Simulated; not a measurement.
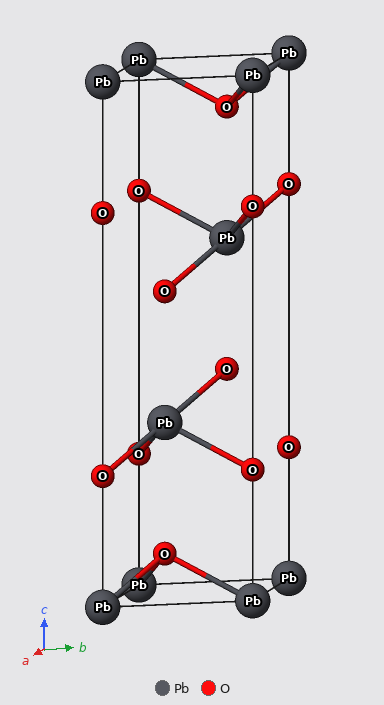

The crystal in a ball-and-stick representation, seen slightly off an axis. The conventional unit cell is drawn as a box. Cell: a = 3.48 Å, b = 3.48 Å, c = 11.82 Å, α = 90.00°, β = 90.00°, γ = 120.00°.

Origin of the cell: a structure type filled with these elements by a generator (whether the compound takes this form wasn't checked). Earlier steps of the study may have refined or changed the cell and positions. The program was used for an electronic-structure calculation on it.

Question: Summary of the structure:

Answer: Chemical formula PbO₂. The structure has R-3m (No. 166) symmetry and a rhombohedral (trigonal R) lattice. There are 9 atoms in the cell: 3 Pb, 6 O. Around each Pb lie six O in a distorted octahedral arrangement at about 2.2 Å. O is linked to three Pb in a trigonal pyramidal arrangement at about 2.2 Å. The contacts within bonding distance build PbO2 layers parallel to (001).

Level of theory and settings: DFT PBE+D3(BJ), scalar-relativistic, plane waves, PAW, a cutoff energy of 420 eV, k-points about 0.12 Å⁻¹ apart, Gaussian smearing of 0.1 eV, no spin polarisation.

Question: Does it come out as a metal, or with a gap?

Answer: No gap: in this calculation bands cross the Fermi level.

Question: Predict the Bader charges.

Answer: Pb +1.98 e; O -0.99 e.

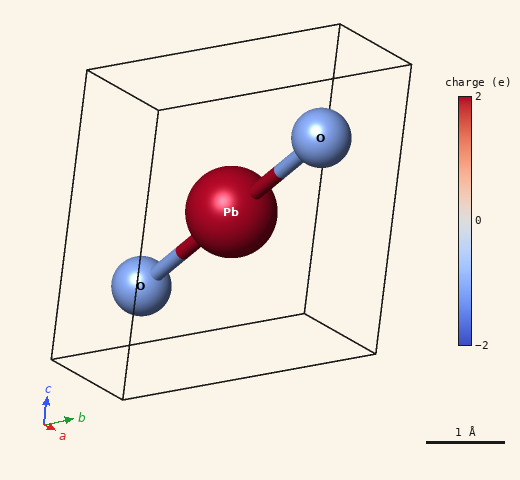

The atoms coloured by those charges. The run's cell of 3 atoms is drawn in a reduced setting, so axes and origin can differ from the first picture.

Question: Is this an equilibrium geometry for the method given?

Answer: Yes. All forces vanish to within 0.01 eV/Å. The pressure is 0.0 GPa, close to zero.

Run time: the PBE+D3(BJ) single point behind this (3 atoms in its input) took 66 s (wall time) on one thread of Arm Neoverse V2, with a peak memory of 0.78 GiB. The command was `dft run input.yaml --threads 1 --pin off --max-ram 3072MiB --backend cpu --events-out ev --progress --plain --runs-dir out`. The host was shared, and the program was a development build.
